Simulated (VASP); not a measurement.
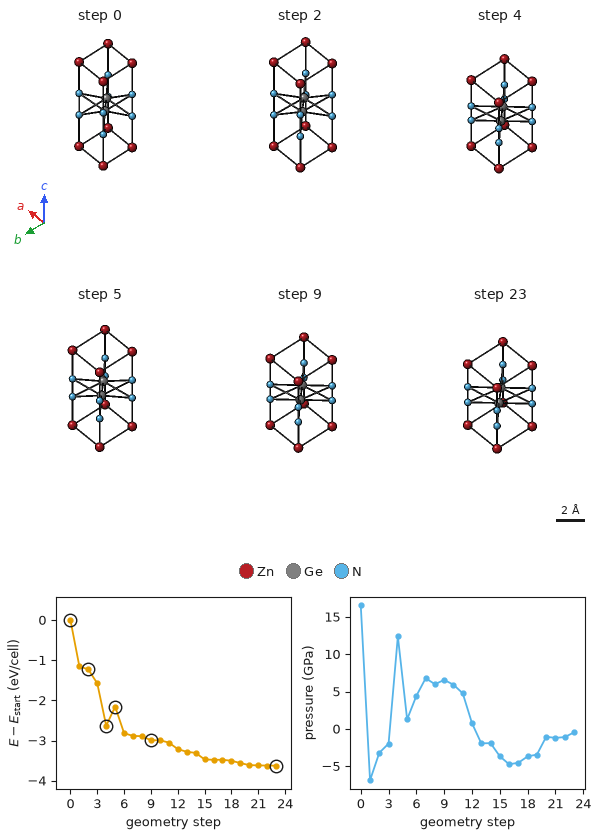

Frames of a relaxation of solid ZnGe$_{2}$N$_{2}$ (a generated structure, set up in P6/mmm), marked on the history of the run. A ball-and-stick model of the cell of the calculation, seen from a free direction.

The run lets cell and atoms move.

These are results of Kohn-Sham DFT of a periodic cell, PBE, VASP PAW PBE potentials, recommended (VASP 6.6.1), not measurements.

The input:
```
SYSTEM = ZnGe2N2
PREC = Normal
ENCUT = 520
EDIFF = 1E-4
ISMEAR = 0
SIGMA = 0.15
LREAL = .False.
LASPH = .True.
NELM = 60
ALGO = Fast
ISIF = 3
LWAVE = .False.
LCHARG = .False.
GGA = PE
IBRION = 2
NSW = 24
EDIFFG = -0.08
KPAR = 2
```

Launched with:
```bash
cat potpaw_PBE.64/Zn/POTCAR potpaw_PBE.64/Ge_d/POTCAR potpaw_PBE.64/N/POTCAR > POTCAR
mpirun -np 2 vasp_std > vasp.out
```

Question: Describe the path.

Answer: The relaxation stopped without meeting its thresholds, so the last structure isn't shown to be converged. Over 23 geometry steps the energy falls by 3.626 eV per cell of the calculation. Largest force component: 0.22 eV/Å at the start, 0.31 eV/Å at the end. Pressure: 16.52 GPa at the start and −0.47 GPa at the end. The largest moves relative to the cell, 0.008 Å, are those of N atoms. Ge and Zn stay in place. Cell: a = b 3.846 → 4.664 Å (+21.3 %), c 6.695 → 4.836 Å (−27.8 %). Volume +6.3 %. Near-neighbour distances that change, for instance: N–Zn 2.487 → 1.804 Å, N–N 1.722 → 1.228 Å, Ge–Ge 2.220 → 2.693 Å, Ge–N 2.381 → 2.762 Å. New near contacts form: N–N (1.72 → 1.23 Å). The space group stays P6/mmm (No. 191). It ran on 2 threads of Intel(R) Xeon(R) Platinum 8488C (Sapphire Rapids), with other jobs on the host. From step 0 to 2: volume +20.3 %, energy −1.229 eV per cell of the calculation. From step 2 to 4: N atoms move most (0.10 Å), volume −14.2 %, energy −1.402 eV per cell of the calculation. From step 4 to 5: N atoms move most (0.07 Å), volume +8.6 %, energy +0.475 eV per cell of the calculation. From step 5 to 9: N atoms move most (0.05 Å), volume −4.0 %, energy −0.839 eV per cell of the calculation. From step 9 to 23: N atoms move most (0.08 Å), volume −1.3 %, energy −0.631 eV per cell of the calculation.

Time and hardware: the PBE cell relaxation behind this (5 atoms in its input) lasted 2 min of wall time on 2 MPI ranks of Intel Xeon Platinum 8488C (Sapphire Rapids). The machine was shared with other jobs, which can slow a run.
